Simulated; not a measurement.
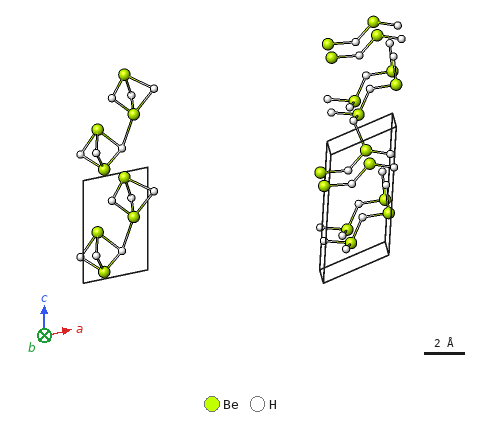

Two geometries of a crystal of Be2H3 (built on the corundum_167 type) (coarse preliminary run), drawn at one scale. One is the start of a relaxation, the other its converged end. A ball-and-stick model of the cell of the calculation, reduced to other axes, repeated 1 × 1 × 2 with one cell outlined, seen along the b axis. Lengths and directions refer to the drawn axes.

The calculation used an electronic-structure code, DFT PBE, scalar-relativistic, plane waves, PAW. Settings: plane-wave cutoff 420 eV; k-point mesh 8 × 8 × 8; occupations gaussian; smearing width 0.1 eV; no spin polarisation; cell and atoms relaxed; force threshold 0.015 eV/Å; at most 120 steps.

**Which of the two is the end point?**

The right one is the relaxed one. Over 46 accepted moves (54 points after the start) the energy falls by 353 meV per atom. The largest force component goes from 1.7 to 0.014 eV/Å. The pressure goes from 2.13 to 0.00 GPa. The line search rejected the trial steps at points 10, 18, 25, 33, 42, 44 of the run, counted from 0. The SCF was repeated twice at an unchanged geometry on a basis and grid sized afresh for the cell, which shifted the energy by 7.7 meV per atom at most. A Be atom moves most relative to the cell: 2.04 Å along [−1 −1 1]. By element the largest moves are Be 2.04 Å, H 1.37 Å. The volume changes by +23.0 %, with a 3.798 → 4.062 Å (+6.9 %), b 3.843 → 4.079 Å (+6.1 %), c 5.478 → 7.060 Å (+28.9 %), α 70.4° → 57.1°, β 70.6° → 56.6°, γ 60.6° → 61.0°. Some distances before and after: Be–H 1.551 → 3.850 Å, Be–H 3.592 → 1.668 Å, Be–H 1.598 → 3.403 Å, Be–H 1.739 → 3.448 Å. New near contacts form: Be–H (1.81 → 1.42 Å), Be–H (1.93 → 1.44 Å), Be–H (1.99 → 1.49 Å), Be–H (2.09 → 1.45 Å). Near contacts open: Be–H (1.54 → 3.22 Å), Be–H (1.55 → 3.85 Å), Be–H (1.60 → 3.40 Å). Among the angles between lasting bonds that change: H–Be–H 75.3° → 99.6°, H–Be–H 89.9° → 107.1°, H–Be–H 93.9° → 109.0°. The space group stays P1 (No. 1). Cost: 13 min on 1 thread of Intel(R) Xeon(R) 6975P-C (Granite Rapids) (shared host), peak memory 0.72 GiB.
